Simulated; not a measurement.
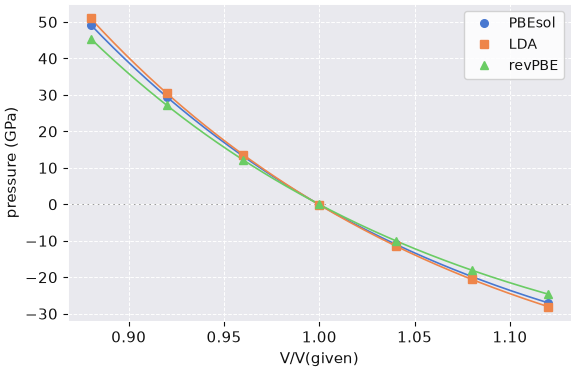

Calculation: plane-wave DFT, scalar-relativistic PAW made under PBE with cores redone for the functional, no dispersion; the given relaxed cell is scaled uniformly, energy at zero smearing counts from the unscaled cell, pressure at the given Fermi-Dirac smearing is positive in compression. All runs: no spin polarisation.

- wave cutoff: 420 eV
- smearing width: 0.1 eV
- k mesh: 15×15×4

Caption: Pressure against V/V(given), with one curve for each functional, for W (space group P6_3/mmc).

V(given) differs: PBEsol 16.03 Å³/atom, LDA 15.73 Å³/atom, revPBE 16.65 Å³/atom.

The fitted equilibrium volumes, smallest first, are LDA 15.71, PBEsol 16.01, revPBE 16.64 Å³/atom. The fitted bulk moduli, smallest first, are revPBE 275, PBEsol 300, LDA 311 GPa. For PBEsol, the pressure falls from 49.27 GPa at V/V(given) 0.88 to −27.01 GPa at 1.12, and changes sign near 1.00. For LDA, the pressure falls from 50.98 GPa at V/V(given) 0.88 to −28.05 GPa at 1.12, and changes sign near 1.00. For revPBE, the pressure falls from 45.45 GPa at V/V(given) 0.88 to −24.62 GPa at 1.12, and changes sign near 1.00.

Time and hardware: 21 timed runs behind this (inputs of 4 atoms) took 1.7 to 4.7 s of wall time each (median 2.3 s), on 2 threads of Arm Neoverse V2 or Intel Xeon 6975P-C (Granite Rapids). The hosts were shared, and the program was a development build.
